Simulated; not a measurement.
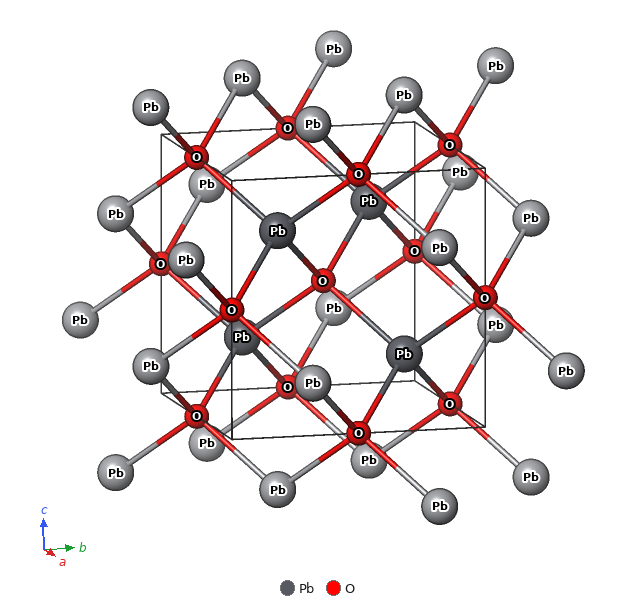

Structure drawing (ball-and-stick), viewed slightly off an axis. Thin lines show the drawn cell (a repeat of the simulation cell), with boundary atoms drawn in all their periodic places. Neighbours across the faces are drawn wherever a bond reaches them, in fainter colours.

PbO, a = 5.592 Å, b = 5.592 Å, c = 5.592 Å, α = 90.12°, β = 90.12°, γ = 90.12°. Strictly the space group is R3m (No. 160, within 0.01 Å). It is a distorted form of a face-centred cubic structure, space group F-43m (No. 216) within 0.25 Å: zinc blende (sphalerite type). Its origin is a structure type filled with these elements by a generator (whether the compound takes this form wasn't checked). The cell was then strained or its atoms displaced on purpose. A calculation with the program used it as input.

This one geometry was computed with an electronic-structure code (DFT, plane waves, PAW) at three levels of theory: r2SCAN, PBE and HSE06. It was relaxed with r2SCAN and then strained.

**Which level gives the highest pressure at this volume, and what does that say about its equilibrium volume?**

Highest: PBE (2.6 GPa), which points to the largest equilibrium volume. Lowest, with the smallest volume: r2SCAN (0.2 GPa) and HSE06 (0.6 GPa). Levels within 0.5 GPa of each other can't be told apart.

**How does the band gap change with the level of theory?**

PBE: a gap of 0.42 eV, indirect; r2SCAN: a gap of 0.61 eV, indirect; HSE06: a gap of 1.03 eV, indirect.

**Collect the results in a table.**

| level | cutoff (eV) | k-mesh of the run's cell | gap (eV) | pressure (GPa) |
| --- | --- | --- | --- | --- |
| r2SCAN | 500 | 8×8×8 | 0.61 | 0.2 |
| PBE | 420 | 8×8×8 | 0.42 | 2.6 |
| HSE06 | 420 | 6×6×6 | 1.03 | 0.6 |

Gaps are taken on the k-mesh, the band path or extra points of each run.

Wall time of the runs with 2 atoms in the input: PBE single point, 0.96 s; r2SCAN single point, 2 s; HSE06 single point, 35 s. They ran on 4 threads of Intel Xeon 6975P-C (Granite Rapids). Launch command: `dft run input.yaml --threads 4 --pin off --max-ram 3686MiB --backend cpu --events-out ev --progress --plain --runs-dir out`. Each time covers all that its run computed. The hosts were shared with other jobs. The program was a development build.
